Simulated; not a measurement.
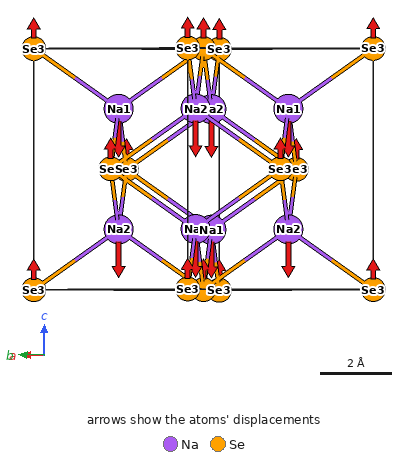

One vibrational mode of crystalline Na2Se (a generated structure) at the zone centre. The red arrows are the displacements of the atoms (eigenvector over the root of the mass), of arbitrary overall length and sign. Style: ball-and-stick. Shown: the conventional cell (4 times the calculation's cell), from a free direction. Lengths and directions refer to the drawn axes.

Method: DFT PBE, scalar-relativistic, plane waves, PAW. Set-up: plane-wave cutoff 420 eV; k-point mesh 8 × 8 × 8; occupations fixed; no spin polarisation.

Frequencies are those without the non-analytic (LO–TO) term.

> Describe the mode and give its frequency.

This is the T₁u mode (triply degenerate; one member of the set is drawn) at 151 cm⁻¹, the lowest optical level, infrared-active by symmetry. The Na sublattice moves against the Se sublattice, along c; the kinetic energy is shared as Na 63 %, Se 37 %. Its infrared intensity is 9.2 (D/Å)²/amu for the set. The value is the transverse one; the longitudinal partner lies at 209 cm⁻¹.

Cost: the PBE phonon run behind this took 3.6 min of wall time on one thread of Arm Neoverse V2, with a peak memory of 0.87 GiB. Launch command: `dft run input.yaml --threads 1 --pin off --max-ram 2560MiB --backend cpu --events-out ev --progress --plain --runs-dir out`. The host was shared, so the time is rough. The program was a development build.
